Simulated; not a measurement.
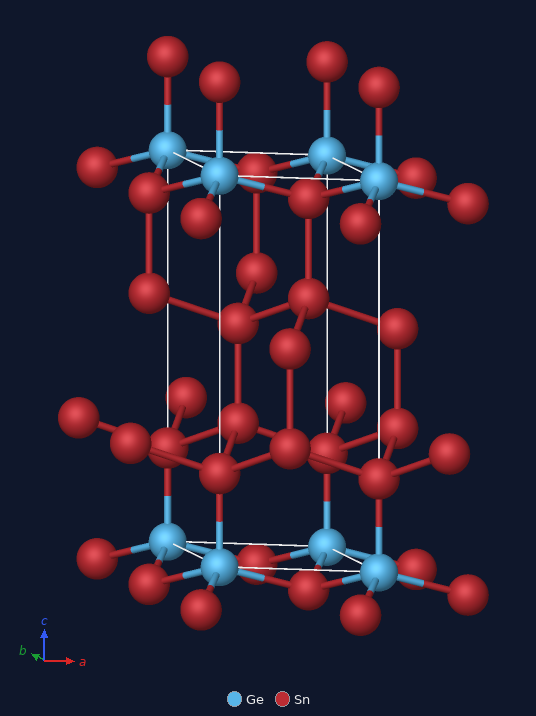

An orthographic ball-and-stick view of the structure, slightly off an axis. The conventional unit cell is drawn as a box. Every bond is drawn to its end, so some atoms lie outside the box.

Sn$_{5}$Ge, space group P3m1 (No. 156), a = 4.552 Å, b = 4.552 Å, c = 11.108 Å, α = 90.00°, β = 90.00°, γ = 120.00°. Origin of the cell: a structure type filled with these elements by a generator (whether the compound takes this form wasn't checked). Earlier steps of the study may have refined or changed the cell and positions. It went into a calculation with the program.

This one geometry was computed with an electronic-structure code (DFT, plane waves, PAW) at four levels of theory: PBE, HSE06, PBE with spin-orbit coupling and r2SCAN. It was relaxed beforehand with r2SCAN.

> Which level gives the highest pressure at this volume, and what does that say about its equilibrium volume?

Highest: PBE (1.7 GPa) and PBE with spin-orbit coupling (1.7 GPa), which points to the largest equilibrium volume. Lowest, with the smallest volume: HSE06 (-0.2 GPa) and r2SCAN (0.0 GPa). Levels within 0.5 GPa of each other can't be told apart.

> How does the band gap change with the level of theory?

All levels give a metal.

> Collect the results in a table.

| level | cutoff (eV) | k-mesh of the run's cell | gap (eV) | pressure (GPa) |
| --- | --- | --- | --- | --- |
| PBE | 420 | 6×6×2 | metal | 1.7 |
| HSE06 | 420 | 6×6×2 | metal | -0.2 |
| PBE with spin-orbit coupling | 420 | 6×6×2 | metal | 1.7 |
| r2SCAN | 500 | 6×6×2 | metal | 0.0 |

Gaps are taken on the k-mesh, the band path or extra points of each run.

Time and hardware: 4 timed runs behind this (inputs of 6 atoms) took 11 s to 2.1 min of wall time each, on 2 threads of AMD EPYC 7R13 (Zen 3), plus one NVIDIA H100 GPU for 2 of the runs. For example: r2SCAN single point, 11 s on 2 threads; PBE band structure, 15 s on 2 threads; HSE06 single point, 2.1 min on one NVIDIA H100 GPU, with 2 threads. This isn't a like-for-like benchmark. The hosts were shared with other jobs. The program was a development build.
